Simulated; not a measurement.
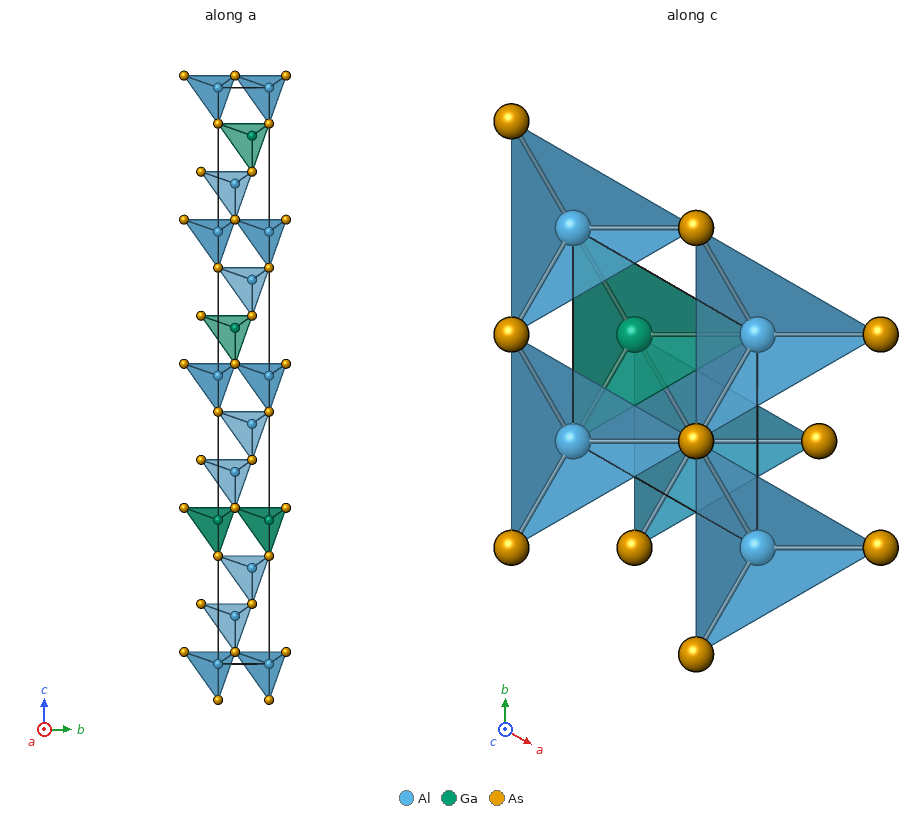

A polyhedral rendering, viewed along the a axis and along the c axis. The parallelepiped is the conventional unit cell. A few atoms beyond the faces are included.

Al$_{3}$GaAs$_{4}$, space group R3m (No. 160), a = 4.01 Å, b = 4.01 Å, c = 39.29 Å, α = 90.00°, β = 90.00°, γ = 120.00°.

Level of theory and settings: difference of finished runs, DFT, PBE0, plane waves, PAW, a basis cut at 420 eV.

### Classify it as metallic or gapped, with the value.

A semiconductor at this level, with a gap of 2.69 eV.

Source of the structure: a structure type filled with these elements by a generator (whether the compound takes this form wasn't checked). Earlier steps of the study, as a rule a relaxation of our own, may have changed the cell and positions, so they can lie some per cent off the listed ones. It went into a calculation with the program.
